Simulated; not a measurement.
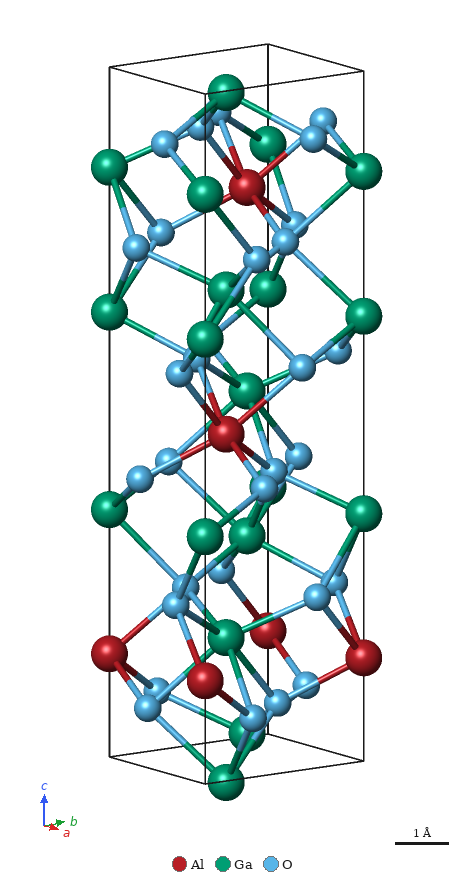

Ball-and-stick model, viewed slightly off an axis. The lines enclose the conventional unit cell; boundary atoms appear with their images.

AlGa₃O₆, space group R3 (No. 146), a = 4.93 Å, b = 4.93 Å, c = 13.33 Å, α = 90.00°, β = 90.00°, γ = 120.00°.

Electronic-structure method: difference of finished runs, DFT, r2SCAN, plane waves, PAW. Parameters: plane-wave cutoff 500 eV.

> How large a gap does the method give, if there is one?

An insulator at this level, with a gap of 4.20 eV.

The model was built from a structure type filled with these elements by a generator (whether the compound takes this form wasn't checked). Earlier steps of the study may have refined or changed the cell and positions. It went into a calculation with the program.
